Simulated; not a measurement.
Given this structure, the end point of a relaxation with DFT PBE, scalar-relativistic, plane waves, PAW; the starting structure was generated, so it need not be a known form of this composition, written in its standard cell:

```
Ga As
1.0
     4.04980    0.00000    0.00000
    -2.02490    3.50723    0.00000
     0.00000    0.00000    6.67422
Ga As
2 2
Cartesian
  0.0000 2.3382 0.0030
  2.0249 1.1691 3.3401
  0.0000 2.3382 2.4999
  2.0249 1.1691 5.8370
```

> Predict the [001] zone-axis pattern (200 kV, kinematic, B = 0.8 Å²).

The spots form a hexagonal net with both shortest vectors at d = 3.51 Å, 60.0° apart. They are 1 -1 0 and 1 0 0. The pattern has symmetry 6mm. No reflection of this zone is absent.

Strongest reflections with d > 1.00 Å, one of each family (|F|² from tabulated Gaussian fits of the electron scattering factors, times a small damping for the curvature of the Ewald sphere):

```tsv
hkl	d (Å)	I (strongest = 100)
2 -1 0	2.025	100
1 0 0	3.507	63
3 0 0	1.169	26
2 0 0	1.754	18
4 -2 0	1.012	17
3 -1 0	1.326	9
```

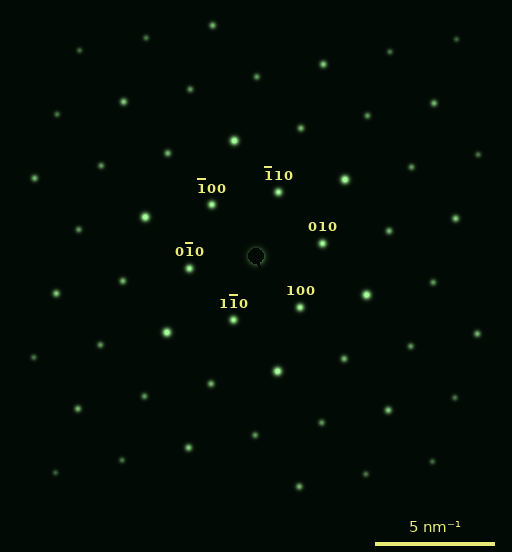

Calculated pattern, seen from the source side with [001] pointing towards the source.

Time and hardware: the PBE cell relaxation behind this (4 atoms in its input) took 98 s (wall time) on one thread of Intel Xeon Platinum 8488C (Sapphire Rapids), with a peak memory of 0.52 GiB. The host was shared, so the time is rough. The program was a development build.
